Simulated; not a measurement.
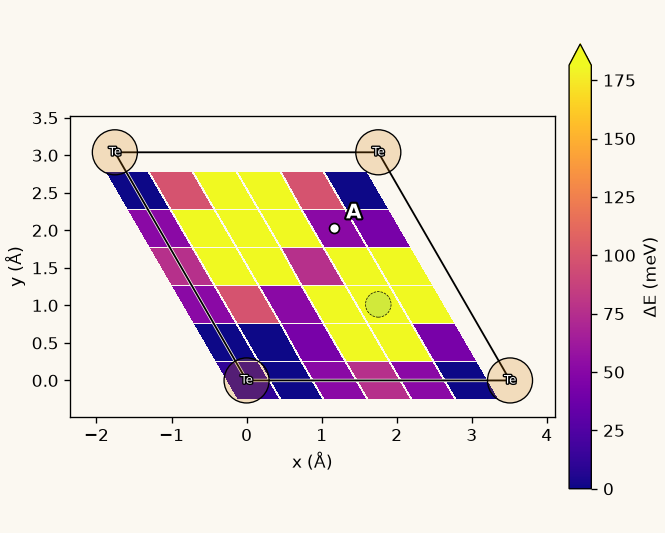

N on a two-dimensional sheet of Te₂W of the 1H type (12 atoms of substrate and one adsorbate in a 2 × 2 cell). N is moved over the surface cell; relaxed at each place: the height of the adsorbate's atoms; substrate rigid; the origin of the map has the adsorbate above Te5. Places are given modulo a cell vector. The map is drawn in real space over the plane of the surface. Grid: 6 × 6 points; 10 points were computed and 26 follow by symmetry. Places are given in fractions of the 1 × 1 surface cell. Energies: meV, counted from the lowest grid point. Energies and slopes of some neighbouring points disagree (a jump in structure or state, or too coarse a mesh). The relaxed height changes by up to 0.8 Å between neighbouring points. The magnetic moment jumps between some neighbouring points. Level of theory: DFT PBE+D3(BJ), scalar-relativistic, plane waves, PAW. Settings: cutoff 420 eV, k-mesh 6×6×1, gaussian smearing 0.05 eV, spin-polarised.

Drawn: one coloured cell a grid point, labelled circles for the atoms of the top layer and small ones for the second layer, the outline of one cell of the plane, one colour for all values above the top of the scale, the point A.

Is A at rest? If not, where is it pushed?

A, at (4/6, 4/6) of the cell vectors, is not a stationary point. The computed force is 0.11 eV/Å in the plane, pointing up and right in the picture (components 0.08 and 0.07 eV/Å).

PAW datasets: the set soft_1.

The run behind this (13 atoms in its input) needed 70 min on 4 threads of Arm Neoverse V1. Command: `dft run input.yaml --threads 4 --pin off --max-ram 12288MiB --backend cpu --events-out ev --progress --plain --runs-dir out`. The host was shared with other jobs. The program was a development build.
